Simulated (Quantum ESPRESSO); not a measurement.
# ZrAs (P6/mmm) in Quantum ESPRESSO: equation of state

Aim: energy against volume of ZrAs in PBE, for its equilibrium volume and stiffness.

Everything below comes from runs of Quantum ESPRESSO 7.5. Logs are shortened: lines on timing, memory, paths and dates and some standing lists are left out, and cuts for length are marked.

## Step 1: The structure

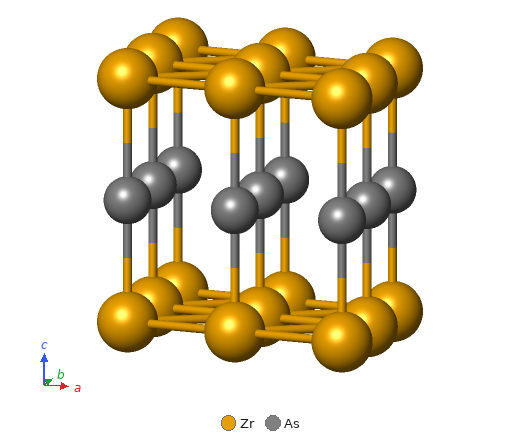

The structure, seen slightly off an axis (zirconium amber, arsenic grey).

The cell was built by a generator and needn't be a form met in nature.

## Step 2: Single point, PBE, 21.18 Å³/atom

pw.in

```
&CONTROL
  calculation = 'scf'
  prefix = 'pwscf'
  outdir = './tmp'
  pseudo_dir = './pseudo'
  tprnfor = .true.
  tstress = .true.
  disk_io = 'nowf'
/
&SYSTEM
  ibrav = 0
  nat = 2
  ntyp = 2
  ecutwfc = 55
  ecutrho = 440
  nbnd = 15
  occupations = 'smearing'
  smearing = 'fd'
  degauss = 0.00367493
/
&ELECTRONS
  conv_thr = 4d-10
  electron_maxstep = 120
  mixing_beta = 0.5
/
ATOMIC_SPECIES
Zr    91.2240 Zr_pbe_v1.uspp.F.UPF
As    74.9216 As.pbe-n-rrkjus_psl.0.2.UPF
CELL_PARAMETERS angstrom
   3.0404393642    0.0000000000    0.0000000000
  -1.5202196821    2.6330980726    0.0000000000
   0.0000000000    0.0000000000    5.2908229401
ATOMIC_POSITIONS crystal
Zr     0.0000000000    0.0000000000    0.0000000000
As     0.0000000000    0.0000000000    0.5000000000
K_POINTS automatic
10 10 5 0 0 0
```

Potentials or basis: SSSP 1.3 efficiency PBE.

Command:

```
$ OMP_NUM_THREADS=1 pw.x -in pw.in > pw.out
```

pw.out:

```text
This program is part of the open-source Quantum ESPRESSO suite
     for quantum simulation of materials; please cite
[... 9 lines left out ...]
     --------------------
     sticks:   dense  smooth     PW     G-vecs:    dense   smooth      PW
     Sum        1003     499    151                44545    15737    2623

     Using Slab Decomposition

     bravais-lattice index     =            0
     lattice parameter (alat)  =       5.7456  a.u.
     unit-cell volume          =     285.8401 (a.u.)^3
     number of atoms/cell      =            2
     number of atomic types    =            2
     number of electrons       =        17.00
     number of Kohn-Sham states=           15
     kinetic-energy cutoff     =      55.0000  Ry
     charge density cutoff     =     440.0000  Ry
     scf convergence threshold =      4.0E-10
     mixing beta               =       0.5000
     number of iterations used =            8  plain     mixing
     Exchange-correlation= PBE
                           (   1   4   3   4   0   0   0)

     celldm(1)=   5.745598  celldm(2)=   0.000000  celldm(3)=   0.000000
     celldm(4)=   0.000000  celldm(5)=   0.000000  celldm(6)=   0.000000

     crystal axes: (cart. coord. in units of alat)
               a(1) = (   1.000000   0.000000   0.000000 )
               a(2) = (  -0.500000   0.866026   0.000000 )
               a(3) = (   0.000000   0.000000   1.740151 )

     reciprocal axes: (cart. coord. in units 2 pi/alat)
               b(1) = (  1.000000  0.577350 -0.000000 )
               b(2) = (  0.000000  1.154700  0.000000 )
               b(3) = (  0.000000 -0.000000  0.574663 )

     PseudoPot. # 1 for Zr read from file:
     Zr_pbe_v1.uspp.F.UPF
     Pseudo is Ultrasoft + core correction, Zval = 12.0
     Generated by new atomic code, or converted to UPF format
     Using radial grid of  887 points,  6 beta functions with:
                l(1) =   0
                l(2) =   0
                l(3) =   1
                l(4) =   1
                l(5) =   2
                l(6) =   2
     Q(r) pseudized with  6 coefficients,  rinner =    1.200   1.200   1.200
                                                       1.200   1.200

     PseudoPot. # 2 for As read from file:
     As.pbe-n-rrkjus_psl.0.2.UPF
     Pseudo is Ultrasoft + core correction, Zval =  5.0
     Generated using "atomic" code by A. Dal Corso  v.5.0.99 svn rev. 10869
     Using radial grid of 1209 points,  4 beta functions with:
                l(1) =   0
                l(2) =   0
                l(3) =   1
                l(4) =   1
     Q(r) pseudized with 0 coefficients

     atomic species   valence    mass     pseudopotential
     Zr               12.00    91.22400     Zr( 1.00)
     As                5.00    74.92160     As( 1.00)

     24 Sym. Ops., with inversion, found

   Cartesian axes

     site n.     atom                  positions (alat units)
         1        Zr     tau(   1) = (   0.0000000   0.0000000   0.0000000  )
         2        As     tau(   2) = (   0.0000000   0.0000000   0.8700754  )

     number of k points=    42  Fermi-Dirac smearing, width (Ry)=  0.0037
                       cart. coord. in units 2pi/alat
        k(    1) = (   0.0000000   0.0000000   0.0000000), wk =   0.0040000
        k(    2) = (   0.0000000   0.0000000   0.1149326), wk =   0.0080000
        k(    3) = (   0.0000000   0.0000000   0.2298651), wk =   0.0080000
        k(    4) = (   0.0000000   0.1154700   0.0000000), wk =   0.0240000
        k(    5) = (   0.0000000   0.1154700   0.1149326), wk =   0.0480000
        k(    6) = (   0.0000000   0.1154700   0.2298651), wk =   0.0480000
[... 34 lines left out ...]
        k(   41) = (   0.3000000   0.5196152   0.1149326), wk =   0.0480000
        k(   42) = (   0.3000000   0.5196152   0.2298651), wk =   0.0480000

     Dense  grid:    44545 G-vectors     FFT dimensions: (  40,  40,  72)

     Smooth grid:    15737 G-vectors     FFT dimensions: (  27,  27,  48)

     Initial potential from superposition of free atoms

     starting charge      16.9976, renormalised to      17.0000

     negative rho (up, down):  5.953E-02 0.000E+00
     Starting wfcs are   17 randomized atomic wfcs

     Self-consistent Calculation

     iteration #  1     ecut=    55.00 Ry     beta= 0.50
     Davidson diagonalization with overlap
     ethr =  1.00E-02,  avg # of iterations =  4.2

     negative rho (up, down):  5.932E-02 0.000E+00

     total energy              =    -117.20664633 Ry
     estimated scf accuracy    <       0.23270066 Ry

     iteration #  2     ecut=    55.00 Ry     beta= 0.50
     Davidson diagonalization with overlap
     ethr =  1.37E-03,  avg # of iterations =  2.7
[... 60 lines left out ...]
     iteration #  9     ecut=    55.00 Ry     beta= 0.50
     Davidson diagonalization with overlap
     ethr =  6.68E-12,  avg # of iterations =  2.8

     negative rho (up, down):  6.015E-02 0.000E+00

     End of self-consistent calculation

          k = 0.0000 0.0000 0.0000 (  1979 PWs)   bands (ev):

   -37.0386 -15.2346 -14.4692 -14.4692  -1.5255   7.9855   8.2191  12.9544
    12.9544  13.8264  15.5431  15.5431  16.3310  16.3310  20.4081

          k = 0.0000 0.0000 0.1149 (  1962 PWs)   bands (ev):

   -37.0386 -15.2398 -14.4691 -14.4691  -1.3861   6.8881   8.6987  12.9595
    12.9595  14.7801  15.0340  15.0340  17.0452  17.0452  20.2209
[... 58 lines left out ...]
   -36.8818 -15.5286 -15.0622 -14.7127   1.2382   7.2100   9.1623   9.7772
    11.2884  13.2459  14.5063  15.3662  16.7881  17.0533  19.1713

          k = 0.0000 0.4619 0.2299 (  1985 PWs)   bands (ev):

   -36.8818 -15.5282 -15.0672 -14.7126   1.4888   6.9977   8.2966   9.7287
    12.2281  12.8051  13.6289  16.3258  17.0245  18.5974  19.0176

          k = 0.0000-0.5774 0.0000 (  1966 PWs)   bands (ev):

   -36.8649 -15.6331 -15.0402 -14.7378   1.6546   6.5241   9.3693   9.9985
    11.1025  13.6694  14.4261  15.2840  15.9213  17.7825  19.5112

          k = 0.0000-0.5774 0.1149 (  1978 PWs)   bands (ev):

   -36.8649 -15.6328 -15.0431 -14.7377   1.8125   6.3256   9.2750  10.1561
    10.5987  13.0954  15.2662  15.3323  16.7672  17.7830  18.9508

          k = 0.0000-0.5774 0.2299 (  1980 PWs)   bands (ev):

   -36.8649 -15.6323 -15.0477 -14.7375   2.1017   6.0674   8.6039   9.6418
    11.9549  12.6548  13.9354  16.2298  17.7839  18.3766  18.9769

          k = 0.1000 0.1732 0.0000 (  1969 PWs)   bands (ev):

   -36.9927 -15.1832 -14.7899 -14.5520  -0.9610   8.3371   9.1791  12.0165
    12.9734  13.9959  14.1300  14.6194  15.1156  15.1191  22.0769

          k = 0.1000 0.1732 0.1149 (  1961 PWs)   bands (ev):
[... 106 lines left out ...]
   -36.8461 -15.3855 -15.1658 -15.0220   2.2911   7.5497   8.6243  10.3833
    11.4332  11.5257  12.8679  12.8965  16.8251  19.7494  20.9278

          k = 0.3000 0.5196 0.2299 (  1965 PWs)   bands (ev):

   -36.8461 -15.3851 -15.1655 -15.0263   2.5859   7.3238   8.4319   9.1851
    11.3830  11.8970  13.1716  13.8898  18.1489  18.3465  19.3500

     the Fermi energy is    11.7465 ev

!    total energy              =    -117.32117941 Ry
     estimated scf accuracy    <          3.4E-10 Ry
     smearing contrib. (-TS)   =      -0.00118229 Ry
     internal energy E=F+TS    =    -117.31999712 Ry

     The total energy is F=E-TS. E is the sum of the following terms:
     one-electron contribution =     -27.29460135 Ry
     hartree contribution      =      20.57007157 Ry
     xc contribution           =     -27.03992273 Ry
     ewald contribution        =     -83.55554460 Ry

     convergence has been achieved in   9 iterations

     negative rho (up, down):  6.015E-02 0.000E+00

     Forces acting on atoms (cartesian axes, Ry/au):

     atom    1 type  1   force =    -0.00000000    0.00000000    0.00000000
     atom    2 type  2   force =     0.00000000    0.00000000   -0.00000000

     Total force =     0.000000     Total SCF correction =     0.000000

     Computing stress (Cartesian axis) and pressure

     negative rho (up, down):  6.015E-02 0.000E+00
          total   stress  (Ry/bohr**3)                   (kbar)     P=       57.50
   0.00032583  -0.00000000   0.00000000           47.93       -0.00        0.00
  -0.00000000   0.00032583  -0.00000000           -0.00       47.93       -0.00
   0.00000000   0.00000000   0.00052093            0.00        0.00       76.63

=------------------------------------------------------------------------------=
   JOB DONE.
=------------------------------------------------------------------------------=
```

It took 21 s on 1 thread of Arm Neoverse V1, shared host; peak memory 0.22 GiB.

What came out:

| Quantity | Value |
| --- | --- |
| Free energy | -1596.2360 eV |
| Pressure | 5.7 GPa |
| Band gap on the k mesh | none (metal or under the smearing width) |

## Step 3: Single point, PBE, 21.63 Å³/atom

Changes to pw.in since step 2:

```diff
@@ -29,5 +29,5 @@
 CELL_PARAMETERS angstrom
-   3.0404393642    0.0000000000    0.0000000000
-  -1.5202196821    2.6330980726    0.0000000000
-   0.0000000000    0.0000000000    5.2908229401
+   3.0618516145    0.0000000000    0.0000000000
+  -1.5309258073    2.6516416278    0.0000000000
+   0.0000000000    0.0000000000    5.3280834842
 ATOMIC_POSITIONS crystal
```

Potentials or basis: SSSP 1.3 efficiency PBE.

Command:

```
$ OMP_NUM_THREADS=1 pw.x -in pw.in > pw.out
```

Wall time 21 s (1 thread of Arm Neoverse V1, shared host); peak memory 0.22 GiB.

The run converged. Its results:

- Free energy: -1596.2625 eV
- Pressure: 3.7 GPa
- Band gap on the k mesh: none (metal or under the smearing width)

## Step 4: Single point, PBE, 22.08 Å³/atom

Changes to pw.in since step 3:

```diff
@@ -29,5 +29,5 @@
 CELL_PARAMETERS angstrom
-   3.0618516145    0.0000000000    0.0000000000
-  -1.5309258073    2.6516416278    0.0000000000
-   0.0000000000    0.0000000000    5.3280834842
+   3.0829684999    0.0000000000    0.0000000000
+  -1.5414842499    2.6699293893    0.0000000000
+   0.0000000000    0.0000000000    5.3648300487
 ATOMIC_POSITIONS crystal
```

Command:

```
$ OMP_NUM_THREADS=1 pw.x -in pw.in > pw.out
```

Run time: 22 s. Hardware: 1 thread of Arm Neoverse V1, shared host; peak memory 0.22 GiB.

The run converged. Its results:

```yaml
Free_energy: -1596.2778 eV
Pressure: 1.8 GPa
Band_gap_on_the_k_mesh: none (metal or under the smearing width)
```

## Step 5: Single point, PBE, 22.53 Å³/atom

Changes to pw.in since step 4:

```diff
@@ -29,5 +29,5 @@
 CELL_PARAMETERS angstrom
-   3.0829684999    0.0000000000    0.0000000000
-  -1.5414842499    2.6699293893    0.0000000000
-   0.0000000000    0.0000000000    5.3648300487
+   3.1038000000    0.0000000000    0.0000000000
+  -1.5519000000    2.6879700000    0.0000000000
+   0.0000000000    0.0000000000    5.4010800000
 ATOMIC_POSITIONS crystal
```

Potentials or basis: SSSP 1.3 efficiency PBE.

Command:

```
$ OMP_NUM_THREADS=1 pw.x -in pw.in > pw.out
```

pw.out:

```text
This program is part of the open-source Quantum ESPRESSO suite
     for quantum simulation of materials; please cite
[... 9 lines left out ...]
     --------------------
     sticks:   dense  smooth     PW     G-vecs:    dense   smooth      PW
     Sum        1039     511    163                47307    16687    2757

     Using Slab Decomposition

     bravais-lattice index     =            0
     lattice parameter (alat)  =       5.8653  a.u.
     unit-cell volume          =     304.0853 (a.u.)^3
     number of atoms/cell      =            2
     number of atomic types    =            2
     number of electrons       =        17.00
     number of Kohn-Sham states=           15
     kinetic-energy cutoff     =      55.0000  Ry
     charge density cutoff     =     440.0000  Ry
     scf convergence threshold =      4.0E-10
     mixing beta               =       0.5000
     number of iterations used =            8  plain     mixing
[... 190 lines left out ...]

          k = 0.0000 0.0000 0.0000 (  2041 PWs)   bands (ev):

   -38.0711 -16.2267 -15.5879 -15.5879  -2.0378   7.2132   7.3488  11.9963
    11.9963  12.7769  14.3974  14.3974  15.0566  15.0566  19.1668
[... 203 lines left out ...]
   -37.9209 -16.3451 -16.1630 -16.0597   1.6483   6.7260   7.7887   8.3591
    10.4736  10.9440  12.2127  12.8939  16.8903  17.1245  18.2501

     the Fermi energy is    10.8447 ev

!    total energy              =    -117.32463407 Ry
     estimated scf accuracy    <          1.1E-10 Ry
     smearing contrib. (-TS)   =      -0.00128961 Ry
     internal energy E=F+TS    =    -117.32334446 Ry

     The total energy is F=E-TS. E is the sum of the following terms:
     one-electron contribution =     -29.65689505 Ry
     hartree contribution      =      21.12982518 Ry
     xc contribution           =     -26.94642378 Ry
     ewald contribution        =     -81.84985080 Ry

     convergence has been achieved in   9 iterations

     negative rho (up, down):  6.021E-02 0.000E+00

     Forces acting on atoms (cartesian axes, Ry/au):

     atom    1 type  1   force =     0.00000000    0.00000000   -0.00000000
     atom    2 type  2   force =     0.00000000    0.00000000    0.00000000

     Total force =     0.000000     Total SCF correction =     0.000000

     Computing stress (Cartesian axis) and pressure

     negative rho (up, down):  6.021E-02 0.000E+00
          total   stress  (Ry/bohr**3)                   (kbar)     P=        0.61
   0.00001234   0.00000000   0.00000000            1.82        0.00        0.00
   0.00000000   0.00001234   0.00000000            0.00        1.82        0.00
   0.00000000   0.00000000  -0.00001218            0.00        0.00       -1.79

=------------------------------------------------------------------------------=
   JOB DONE.
=------------------------------------------------------------------------------=
```

Wall time 23 s (1 thread of Arm Neoverse V1, shared host); peak memory 0.23 GiB.

What came out:

```
Free energy            : -1596.2830 eV
Pressure               : 0.1 GPa
Band gap on the k mesh : none (metal or under the smearing width)
```

## Step 6: Single point, PBE, 22.98 Å³/atom

Changes to pw.in since step 5:

```diff
@@ -29,5 +29,5 @@
 CELL_PARAMETERS angstrom
-   3.1038000000    0.0000000000    0.0000000000
-  -1.5519000000    2.6879700000    0.0000000000
-   0.0000000000    0.0000000000    5.4010800000
+   3.1243555659    0.0000000000    0.0000000000
+  -1.5621777830    2.7057716446    0.0000000000
+   0.0000000000    0.0000000000    5.4368497842
 ATOMIC_POSITIONS crystal
```

Potentials or basis: SSSP 1.3 efficiency PBE.

Command:

```
$ OMP_NUM_THREADS=1 pw.x -in pw.in > pw.out
```

Run time: 23 s. Hardware: 1 thread of Arm Neoverse V1, shared host; peak memory 0.23 GiB.

It converged, with:

| Quantity | Value |
| --- | --- |
| Free energy | -1596.2789 eV |
| Pressure | -1.5 GPa |
| Band gap on the k mesh | none (metal or under the smearing width) |

## Step 7: Single point, PBE, 23.43 Å³/atom

Changes to pw.in since step 6:

```diff
@@ -29,5 +29,5 @@
 CELL_PARAMETERS angstrom
-   3.1243555659    0.0000000000    0.0000000000
-  -1.5621777830    2.7057716446    0.0000000000
-   0.0000000000    0.0000000000    5.4368497842
+   3.1446441576    0.0000000000    0.0000000000
+  -1.5723220788    2.7233420827    0.0000000000
+   0.0000000000    0.0000000000    5.4721549928
 ATOMIC_POSITIONS crystal
```

Command:

```
$ OMP_NUM_THREADS=1 pw.x -in pw.in > pw.out
```

It took 25 s on 1 thread of Arm Neoverse V1, shared host; peak memory 0.24 GiB.

It converged, with:

* Free energy: -1596.2665 eV
* Pressure: -2.9 GPa
* Band gap on the k mesh: none (metal or under the smearing width)

## Step 8: Single point, PBE, 23.88 Å³/atom

Changes to pw.in since step 7:

```diff
@@ -29,5 +29,5 @@
 CELL_PARAMETERS angstrom
-   3.1446441576    0.0000000000    0.0000000000
-  -1.5723220788    2.7233420827    0.0000000000
-   0.0000000000    0.0000000000    5.4721549928
+   3.1646742782    0.0000000000    0.0000000000
+  -1.5823371391    2.7406886783    0.0000000000
+   0.0000000000    0.0000000000    5.5070104229
 ATOMIC_POSITIONS crystal
```

Command:

```
$ OMP_NUM_THREADS=1 pw.x -in pw.in > pw.out
```

Wall time 25 s (1 thread of Arm Neoverse V1, shared host); peak memory 0.24 GiB.

Results (log left out):

```
Free energy            : -1596.2464 eV
Pressure               : -4.2 GPa
Band gap on the k mesh : none (metal or under the smearing width)
```

## Step 9: Equation of state, PBE

Potentials or basis: SSSP 1.3 efficiency PBE.

No new run: the results of the series are fitted here.

What came out:

- Equilibrium volume: 22.55 Å³/atom
- Bulk modulus at fixed shape and positions: 82 GPa
- Pressure derivative of the bulk modulus: 3.8

Energy against volume, from the lowest point:
| volume (Å³/atom) | energy (meV/atom) |
| --- | --- |
| 21.179 | 23.50 |
| 21.629 | 10.26 |
| 22.080 | 2.59 |
| 22.530 | 0.00 |
| 22.981 | 2.03 |
| 23.432 | 8.25 |
| 23.882 | 18.27 |

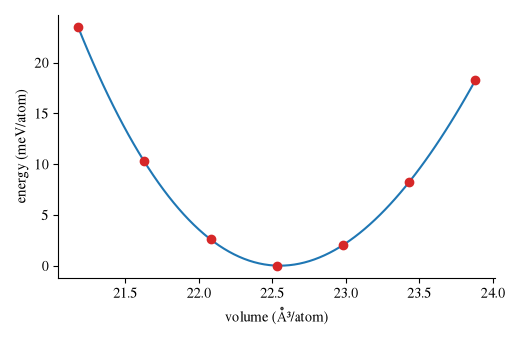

Energy against volume with the fitted curve.

Caveat: the cell was scaled at fixed shape and fractional positions, which overstates the stiffness of a crystal with free parameters, most of all of layers and chains.
